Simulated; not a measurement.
Given this structure, coordinates from a relaxation (final pressure about 20 GPa) with DFT, PAW plane waves, pbesol; the starting structure was generated, so it need not be a known form of this composition, written in its standard cell:

Space group Fm-3m (No. 225). a = 7.659 Å, b = 7.659 Å, c = 7.659 Å, α = 90.00°, β = 90.00°, γ = 90.00°
| atom | site | symmetry | x | y | z |
| --- | --- | --- | --- | --- | --- |
| Sn | 4a | m-3m | 0.0000 | 0.0000 | 0.0000 |
| F | 24e | 4m.m | 0.2544 | 0.0000 | 0.0000 |
| Rb | 8c | -43m | 0.2500 | 0.7500 | 0.7500 |

Q: Predict the [110] zone-axis pattern (200 kV, kinematic, B = 0.3 Å²).

A: The spots form a centred rectangular net with both shortest vectors at d = 4.42 Å, 70.5° apart. They are -1 1 -1 and -1 1 1. The pattern has symmetry 2mm. The lattice centring (F) removes all reflections that break h + k = 2n, h + l = 2n.

Strongest reflections with d > 1.30 Å, one of each family (|F|² from tabulated Gaussian fits of the electron scattering factors, times a small damping for the curvature of the Ewald sphere):

| hkl | d (Å) | I (strongest = 100) |
| --- | --- | --- |
| 0 0 4 | 1.915 | 100 |
| 2 -2 0 | 2.708 | 49 |
| 4 -4 0 | 1.354 | 48 |
| 2 -2 2 | 2.211 | 33 |
| 1 -1 1 | 4.422 | 19 |
| 2 -2 4 | 1.563 | 16 |

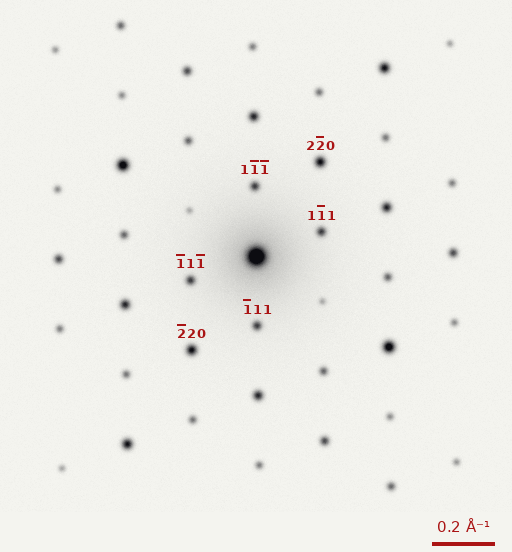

Calculated pattern, seen from the source side with [110] pointing towards the source.

Run time: the run behind this (9 atoms in its input) took 42 s of wall time on 2 threads of Arm Neoverse V2. Command: `dft run input.yaml --threads 2 --pin off --max-ram 3584MiB --backend cpu --events-out ev --progress --plain --runs-dir out`. The host was shared, and the program was a development build.
